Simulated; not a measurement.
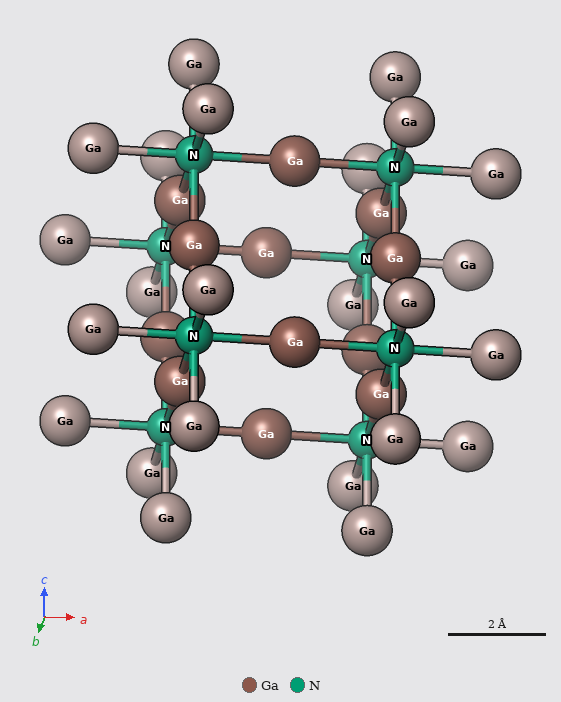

Fig. 1: The structure (ball-and-stick view of the cell of the calculation, seen at an oblique angle; neighbours outside the cell are drawn fainter). Near neighbours in the crystal (not all of them lie inside the picture): Ga has 2 N at 2.11 Å; N has 6 Ga at 2.11 Å.

## Single-point calculation of Ga3N

- system: Ga3N (Pm-3m, 4 atoms in the cell)
- method: DFT PBE, scalar-relativistic, plane waves, PAW, no spin polarisation

The structure was made by swapping elements on the sites of another compound; it need not be a known phase. It belongs to a series of runs on one base structure; here: anti-ReO3 type (Pm-3m, No. 221).

Output:
```
Engine: dft, x86_64-unknown-linux-gnu
Pseudopotentials: kind: paw
Pseudopotential: Ga, paw, valence charge 13, recommended cutoff 420 eV (normal), Ga.paw
Pseudopotential: N, paw, valence charge 5, recommended cutoff 420 eV (normal), N.paw
Functional definition: PBE
  parameter kappa = 0.804
  parameter beta = 0.06672455060314922
  exchange = pbe_x(kappa = kappa, mu = beta*pi^2/3)
  correlation = pbe_c(beta = beta)
Crystal: 4 atoms, lattice volume = 75.508 Å³
Basis set: ecut = 420 eV, 1419 PW (Γ), exchange–correlation on 60×60×60 points (8 copies of the dense FFT grid, shifted against one another)
Bands: 27, of which v1, the nominal top of the filled ones, is band 22 counted from 1 (21 counted from 0)
Symmetry: 48 space group operations
Space group: Pm-3m (ITA 221), of the structure as read, at distance tolerance 4.2e-5 Å
k-points: 10 of 64
Non-local potential: Ga, projectors of the file, l = 0: 2, l = 1: 2, l = 2: 3, l = 3: 1
Non-local potential: N, projectors of the file, l = 0: 2, l = 1: 2, l = 2: 1
PAW form: soft (Blöchl's): semilocal exchange-correlation on the pseudo side does not see the compensation charge
PAW one-centre angular grid: Ga, 590 points (default); XC on 64 Gauss nodes
PAW one-centre angular grid: N, 110 points (default); XC on 64 Gauss nodes
Initial density: superposition of atomic densities (neutral atoms: chi_scale 0, normalization atom), corrected by the library's trained network
Initial wavefunctions: pseudopotential atomic-orbital guess
Functional: x = pbe(κ = 0.804, μ = 0.2195149727645171), c = pbe(β = 0.06672455060314922)
SCF iter   1: F=—  HF=-11729.590815 eV  |F-HF|=—  |Δ(HF+E_count)|=         —  Δρ=5.14e-3  dr2=1.20e-2  ethr=1.77e-3  ⟨swp⟩=5.7  Hψ=1006  notcnv=0
preconditioner: auto → LDOS  [insulator: Δε(μ)=0.290 eV  Ē_g=14.831 eV  σ=0.100 eV  W_gap=0.66  n_scr=18 (ndim 8)  ℏωp=28.3 eV  f_vac=0.039  D(μ)=1.97/eV (n_scr^D=18)  ε∞_Penn≈4.7  β→1.0]
SCF iter   2: F=—  HF=-11729.591562 eV  |F-HF|=—  |Δ(HF+E_count)|=   7.46e-4  Δρ=2.80e-3  dr2=2.92e-3  ethr=2.72e-5  ⟨swp⟩=2.0  Hψ=590  notcnv=0  defer=3
SCF iter   3: F=—  HF=-11729.589937 eV  |F-HF|=—  |Δ(HF+E_count)|=   1.62e-3  Δρ=1.01e-3  dr2=5.53e-4  ethr=6.63e-6  ⟨swp⟩=2.0  Hψ=480  notcnv=0  defer=3
SCF iter   4: F=—  HF=-11729.589429 eV  |F-HF|=—  |Δ(HF+E_count)|=   5.08e-4  Δρ=2.74e-4  dr2=5.38e-5  ethr=1.26e-6  ⟨swp⟩=2.0  Hψ=461  notcnv=0  defer=3
SCF iter   5: F=—  HF=-11729.589388 eV  |F-HF|=—  |Δ(HF+E_count)|=   4.16e-5  Δρ=4.17e-5  dr2=1.21e-6  ethr=1.22e-7  ⟨swp⟩=2.0  Hψ=480  notcnv=0  defer=3
SCF iter   6: F=-11729.589388 eV  HF=-11729.589388 eV  |F-HF|=1.08e-9  |Δ(HF+E_count)|=   9.65e-8  Δρ=4.36e-6  dr2=1.51e-8  ethr=2.27e-10  ⟨swp⟩=5.8  Hψ=1336  notcnv=0
SCF 1 converged in 6 iterations: F = -11729.589388 eV  dr2 = 1.51e-8
  greatest PAW one-centre occupation: 0.995 electrons in one spin orbital (limit 2), on the Ga atom at site 2 (counted from 0), in its partial waves of l = 2
SCF converged after 6 iterations
Free energy (F): -11729.589388 eV
Harris-Foulkes:  -11729.589388 eV  (|F-HF|=1.08e-9)
Internal energy: -11729.579538 eV  (E = F + TS)
E sigma→0 (E₀):  -11729.584463 eV
Entropy (-TS):   -0.009850 eV (-2.462 meV/atom)
Fermi energy:    7.280830 eV
--- Per-component energies (eV) ---
  E_band       = -201.041730
  E_kinetic    = 473.019989
  E_local      = -6551.190740  (includes V_loc(G=0)·N_el)
  E_nonlocal   = 1319.089113
  E_hartree    = 3025.584214
  E_xc         = -265.946378
  E_vxc        = -247.917936  (∫ρ·V_xc dr)
  E_paw        = -6089.002194  (= ΣΔE_a)
  E_vpaw       = -1245.214280  (= ΣTr[D̂ρ^β])
  E_aug_tail   = -0.000325  (compensation charges beyond the density's cutoff)
  E_ewald      = -3641.133216
  E_smearing   = -0.009850  (= −TS)
  E_closure    = -0.000000  (closes the sum)
  Σ components = -11729.589388   (vs F -11729.589388, Δ=0.00e0)
--- Forces (eV/Å), atoms counted from 1 ---
  atom   1  Ga     0.00000000    -0.00000000     0.00000000
  atom   2  Ga     0.00000000    -0.00000000    -0.00000000
  atom   3  Ga     0.00000000    -0.00000000     0.00000000
  atom   4  N     -0.00000000     0.00000000    -0.00000000
  max |Σ_I F_I| component: 2.11e-29 eV/Å
--- Stress (GPa, compression-positive) ---
        5.464510      -0.000000       0.000000
       -0.000000       5.464510       0.000000
        0.000000       0.000000       5.464510
  P = ⅓ Tr σ = 5.4645 GPa (54.645 kbar)
--- Band table (eV; the first three rows and the last of 10) ---
  k-point 0: bands = ["-9.8976", "-7.6113", "-7.6113", "-7.6113", "-7.5246", "-7.5246", "-7.4124", "-7.4124", "-7.4124", "-7.3536", "-7.3536", "-7.3131", "-7.2493", "-7.2493", "-7.2493", "-6.3154", "1.6744", "1.6744", "1.6744", "1.7274", "5.2375", "5.2375", "10.3113", "10.3113", "10.3113", "12.9605", "12.9605"]
  k-point 1: bands = ["-9.7198", "-7.6029", "-7.5699", "-7.5699", "-7.5186", "-7.4955", "-7.4327", "-7.4206", "-7.4155", "-7.4155", "-7.3527", "-7.3363", "-7.3090", "-7.3090", "-7.2493", "-6.3627", "-0.1481", "1.8629", "1.8629", "2.7329", "5.5110", "6.6932", "10.0229", "10.0426", "10.0426", "11.1857", "11.9789"]
  k-point 2: bands = ["-9.5090", "-7.5936", "-7.5500", "-7.5120", "-7.4753", "-7.4753", "-7.4516", "-7.4507", "-7.4507", "-7.4295", "-7.3896", "-7.3896", "-7.3745", "-7.3515", "-7.2492", "-6.4099", "-0.9466", "2.0682", "2.0682", "2.9514", "5.8707", "7.2501", "9.5657", "9.5657", "9.9465", "11.6493", "11.6493"]
  k-point 9: bands = ["-8.2031", "-7.7037", "-7.7037", "-7.7037", "-7.5357", "-7.5109", "-7.5109", "-7.5109", "-7.3926", "-7.3926", "-7.3926", "-7.3868", "-7.3868", "-7.2885", "-7.2885", "-7.2885", "0.3428", "0.3428", "0.3428", "5.4864", "5.4864", "5.4864", "9.5152", "9.5152", "9.5152", "10.6017", "12.0541"]
```

This output came from the following input.

Input file:
```yaml
crystal:
  lattice:
    - [4.2266666887, 0.0, 0.0]
    - [0.0, 4.2266666887, 0.0]
    - [0.0, 0.0, 4.2266666887]
  atoms:
    - { symbol: Ga, position: [0.5, 0.0, 0.0] }
    - { symbol: Ga, position: [0.0, 0.5, 0.0] }
    - { symbol: Ga, position: [0.0, 0.0, 0.5] }
    - { symbol: "N", position: [0.0, 0.0, 0.0] }
basis:
  ecutwfc: 420
kpoints:
  mp_grid: { grid: [4, 4, 4] }
hamiltonian:
  xc: pbe
scf:
  occupations: { method: gaussian, width: 0.1 }
  lower_state_search: "off"
output:
  forces: true
  stress: true
  eigenvalues: true
```

Run as:
```bash
dft run input.yaml --threads 1 --pin off --max-ram 2560MiB --backend cpu --events-out ev --progress --plain --runs-dir out
```

Results in brief:

```json
{"quantity": "outcome", "value": "converged"}
{"quantity": "space group (tolerance 0.01 Å)", "value": "Pm-3m (221)"}
{"quantity": "electrons treated", "value": "44"}
{"quantity": "free energy", "value": "−11729.5894 eV"}
{"quantity": "Fermi energy", "value": "7.281 eV"}
{"quantity": "gap on the k-point mesh", "value": "none (metallic)"}
{"quantity": "pressure", "value": "5.46 GPa"}
{"quantity": "largest force (length of the vector)", "value": "under 0.001 eV/Å"}
{"quantity": "hardware", "value": "1 thread of Intel Xeon (Granite Rapids), 192 GiB of memory available, shared host"}
{"quantity": "wall time", "value": "0.78 s"}
{"quantity": "peak memory", "value": "0.34 GiB"}
```

Remarks:

The cell is under a pressure of 5.5 GPa at this level, so it is not at its volume of zero pressure.
